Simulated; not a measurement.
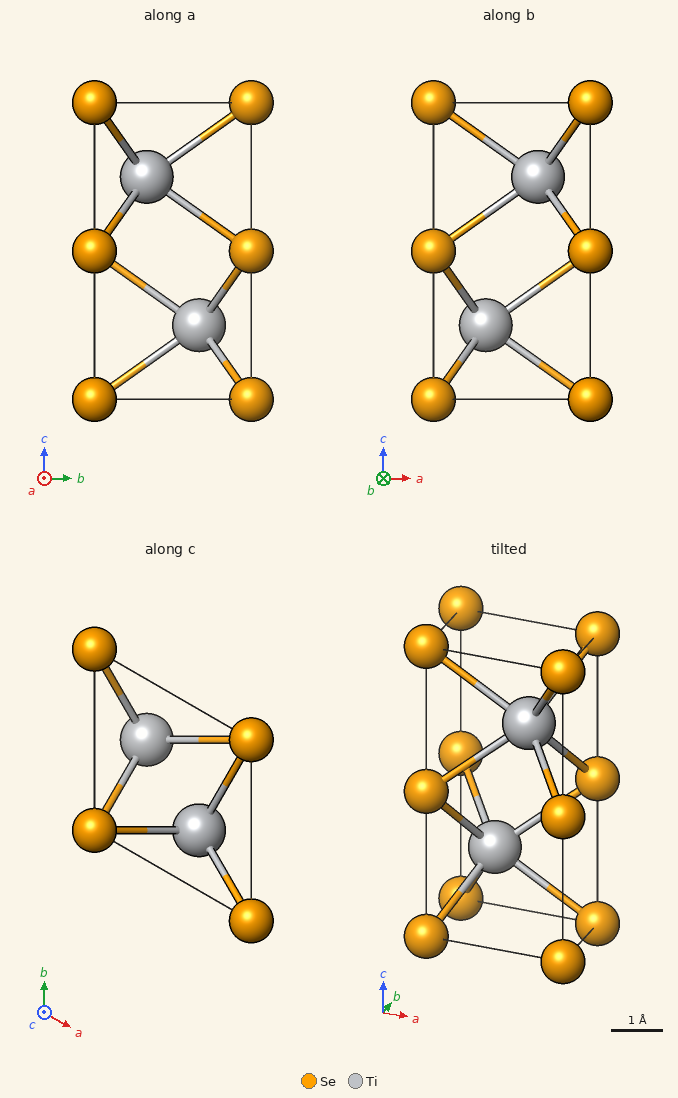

Shown here is a ball-and-stick view of the crystal, taken along the a axis, along the b axis, along the c axis and slightly off an axis. Atoms at the boundary of the conventional unit cell (the box) are drawn once for each face, edge or corner they touch.

Lattice parameters: a = 3.622 Å, b = 3.622 Å, c = 5.935 Å, α = 90.00°, β = 90.00°, γ = 120.00°.

**Record the structure as a table of Wyckoff sites.**

Space group P6_3/mmc (No. 194).
```
atom  site       x       y       z
  Se    2a  0.0000  0.0000  0.0000
  Ti    2c  0.3333  0.6667  0.2500
```

The model is a generated cell, made by putting these elements into a known structure type (the compound may or may not exist in this form); its atoms and cell weren't optimised. It went into a calculation with the program.

At this level of theory the cell isn't at rest (compressed, at 9 GPa), so its distances can differ from those at equilibrium, the more so the softer the solid.

Cost: the run behind this (4 atoms in its input) took 40 s on one thread (processor not recorded). The program was a development build.
